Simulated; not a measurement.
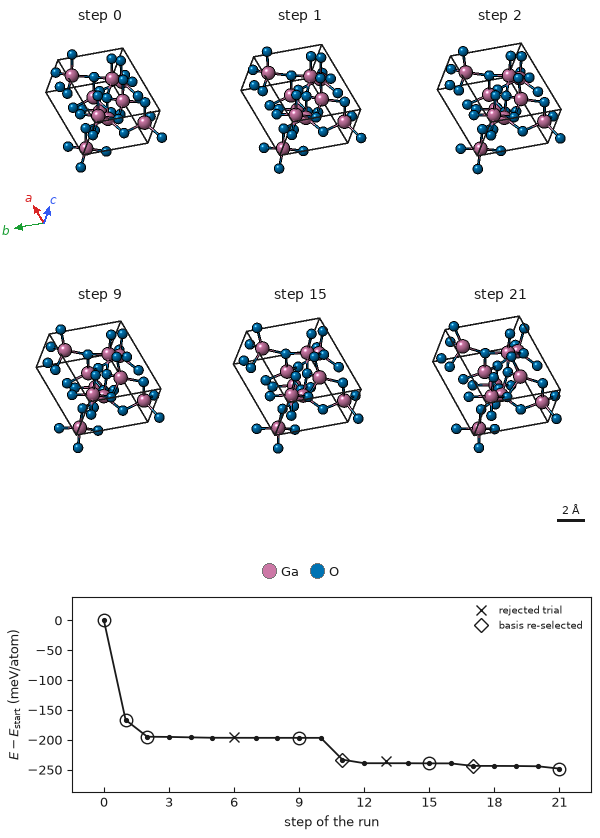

Frames of a relaxation of crystalline Ga₂O₃ (built on the Al2S3-9 type type), marked on the history of the run. The picture is a ball-and-stick view of the conventional cell (2 times the calculation's cell), seen from a free direction. Lengths and directions refer to the drawn axes.

The calculation used DFT, PBEsol, plane waves, PAW.

Input file:
```yaml
crystal:
  lattice:
    - [4.422223, -2.53853327, 0.0]
    - [4.422223, 2.53853327, 0.0]
    - [-2.88015806, 0.0, 4.7093416]
  atoms:
    - { symbol: Ga, position: [0.98821082, 0.1805845, 0.50364539] }
    - { symbol: Ga, position: [0.67441087, 0.80992482, 0.49022485] }
    - { symbol: Ga, position: [0.1805845, 0.98821082, 0.00364539] }
    - { symbol: Ga, position: [0.80992482, 0.67441087, 0.99022485] }
    - { symbol: O, position: [0.11983212, 0.29715332, 0.8860467] }
    - { symbol: O, position: [0.8004175, 0.95691557, 0.87375396] }
    - { symbol: O, position: [0.45431897, 0.63520551, 0.8713731] }
    - { symbol: O, position: [0.29715332, 0.11983212, 0.3860467] }
    - { symbol: O, position: [0.95691557, 0.8004175, 0.37375396] }
    - { symbol: O, position: [0.63520551, 0.45431897, 0.3713731] }
kpoints:
  mp_grid: { grid: [6, 6, 4] }
hamiltonian:
  xc: pbesol
scf:
  occupations: { method: fermi_dirac, width: 0.03 }
relax:
  f_tol: 0.01
  cell: {}
  max_steps: 120
```

Run as
```bash
dft run input.yaml --threads 4 --pin off --max-ram 4608MiB --backend cpu --events-out ev --progress --plain --runs-dir out
```

Question: What happens along the run?

Answer: The run was cut off at its time limit before the relaxation converged, so the last structure is only a point on the way. After 17 accepted moves (21 points after the start) the energy has fallen by 248 meV per atom. Largest force component: 1.2 eV/Å at the start, 0.3 eV/Å at the end. The pressure goes from 33.95 to −1.38 GPa. The line search rejected the trial steps at points 6, 13 of the run, counted from 0. The SCF was repeated twice at an unchanged geometry on a basis and grid sized afresh for the cell, which shifted the energy by 36.5 meV per atom at most. The largest moves relative to the cell, 0.74 Å, are those of O7 and O10. O7 goes along [1 1 −1]. By element the largest moves are O 0.74 Å, Ga 0.29 Å. Cell: a 8.844 → 9.812 Å (+10.9 %), b 5.077 → 5.787 Å (+14.0 %), c 5.520 → 5.597 Å (+1.4 %), β 121.4° → 119.7°. Volume +30.5 %. Among the contacts that change: Ga2–O10 1.711 → 1.837 Å, Ga2–O9 1.797 → 1.913 Å, Ga1–O5 1.801 → 1.897 Å, Ga1–O8 1.803 → 1.892 Å. Bond angles that change, for instance: O5–Ga4–O9 104.0° → 134.7°, O6–Ga4–O7 114.2° → 92.6°, Ga3–O6–Ga4 112.5° → 132.4°. The space group stays Cc (No. 9). The run took 5.7 min on 4 threads of Arm Neoverse N1 (shared host), peak memory 0.62 GiB. Energy changes below include the shifts from bases selected anew. From step 0 to 1: O atoms move most (0.12 Å), volume +14.2 %, energy −166 meV per atom. From step 1 to 2: O atoms move most (0.10 Å), volume +8.1 %, energy −28.2 meV per atom. From step 2 to 9: O atoms move most (0.27 Å), volume +1.3 %, energy −1.9 meV per atom. From step 9 to 15: O atoms move most (0.20 Å), volume +5.7 %, energy −42.7 meV per atom. From step 15 to 21: Ga and O atoms move most (0.20 Å), volume −1.3 %, energy −8.8 meV per atom.

```
step  E − E(0), meV/atom  largest force component, eV/Å  pressure, GPa  volume, Å³/atom                      note
   0                0.00                         1.2311          33.95           10.573                          
   1             -166.47                         0.5967          10.61           12.076                          
   2             -194.64                         0.1272           0.05           13.054                          
   3             -194.95                         0.0567          -0.44           13.136                          
   4             -195.68                         0.0762           0.23           13.150                          
   5             -196.36                         0.0806           0.36           13.169                          
   6             -195.80                         0.1884          -0.61           13.239                  rejected
   7             -196.47                         0.0143           0.00           13.216                          
   8             -196.48                         0.0074           0.00           13.220                          
   9             -196.51                         0.0068           0.04           13.217                          
  10             -196.51                         0.0022           0.00           13.217                          
  11             -233.00                         0.0168           3.55           13.217  same geometry, new basis
  12             -238.96                         0.1261           1.15           13.800                          
  13             -234.97                         0.4215          -2.08           14.085                  rejected
  14             -239.00                         0.0277          -0.05           13.999                          
  15             -239.20                         0.0098          -0.02           13.973                          
  16             -239.25                         0.0049           0.02           13.964                          
  17             -243.45                         0.0073           0.12           13.964  same geometry, new basis
  18             -243.48                         0.0138          -0.05           13.984                          
  19             -243.63                         0.0257          -0.07           13.960                          
  20             -244.06                         0.0655          -0.24           13.918                          
  21             -248.02                         0.2978          -1.38           13.796
```
